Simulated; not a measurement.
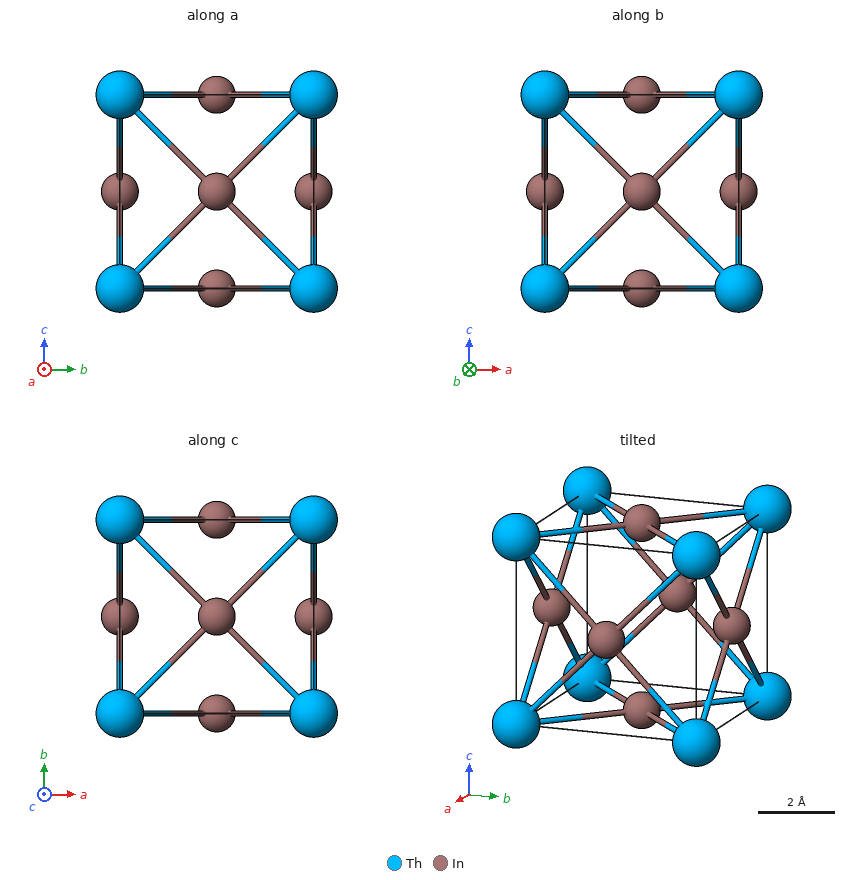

Crystal structure, ball-and-stick style, seen along the a axis, along the b axis, along the c axis and slightly off an axis. The conventional unit cell is outlined; an atom on or near a face, edge or corner is repeated at each equivalent position.

Lattice parameters: a = 5.1181 Å, b = 5.1181 Å, c = 5.1181 Å, α = 90.000°, β = 90.000°, γ = 90.000°.

### Write down what is shown as a CIF with its space group and independent sites.

```cif
data_structure
_symmetry_space_group_name_H-M 'P m -3 m'
_symmetry_Int_Tables_number 221
_cell_length_a 5.1181
_cell_length_b 5.1181
_cell_length_c 5.1181
_cell_angle_alpha 90.000
_cell_angle_beta 90.000
_cell_angle_gamma 90.000
_cell_volume 134.07
loop_
_atom_site_label
_atom_site_type_symbol
_atom_site_symmetry_multiplicity
_atom_site_Wyckoff_symbol
_atom_site_fract_x
_atom_site_fract_y
_atom_site_fract_z
_atom_site_occupancy
Th1 Th 1 a 0.0000 0.0000 0.0000 1
In1 In 3 c 0.0000 0.5000 0.5000 1
```

The structure comes from a structure type known for this compound. Earlier steps of the study may have refined or changed the cell and positions. The program was used for an electronic-structure calculation on it.

At this level of theory the cell isn't at rest (stretched, at -9 GPa), so its distances can differ from those at equilibrium, the more so the softer the solid.

Time and hardware: the PBE single point behind this (4 atoms in its input) took 1.3 s on 8 threads of Arm Neoverse V1, with a peak memory of 0.58 GiB. Command: `dft run input.yaml --threads 8 --pin off --max-ram 12288MiB --backend cpu --events-out ev --progress --plain --runs-dir out`. The host was shared with other jobs. The program was a development build.
